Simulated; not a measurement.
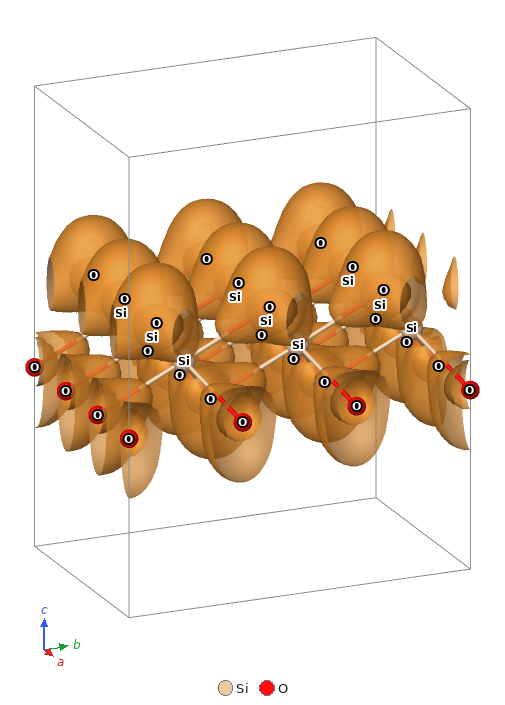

Figure 1: SiO2. Isosurface of the ELF at 0.75 (orange), seen slightly off an axis. Core shells and regions of very low density are left out. Sticks mark near contacts.

A structure generated by program, which may or may not match a known phase.

All numbers below come from an electronic-structure code, DFT PBE, scalar-relativistic, plane waves, PAW.

In a PAW calculation such maps are meaningful between the atoms, not at the nuclei.

Describe the localisation domains.

The surface consists of two regions on O in which the atom's valence shell and bonds are merged, counted in one cell of 3 atoms. Counts are for one cell; the picture repeats the cell along the surface.

Values along some short contacts:
Si–O (1.81 Å): the ELF peaks at about 0.85 between the atoms.

Does the calculation make it a metal, or give it a gap?

It is gapped, with a Kohn–Sham gap of 6.6 eV at the computed k-points (the band edges may lie off the mesh, which would make the gap smaller).

The PBE cell relaxation behind this (3 atoms in its input) needed 15 s on one thread of AMD EPYC 7R43 (Zen 3), with a peak memory of 0.46 GiB. Command: `dft run input.yaml --threads 1 --pin off --max-ram 2048MiB --backend cpu --events-out ev --progress --plain --runs-dir out`. The host was shared, and the program was a development build.
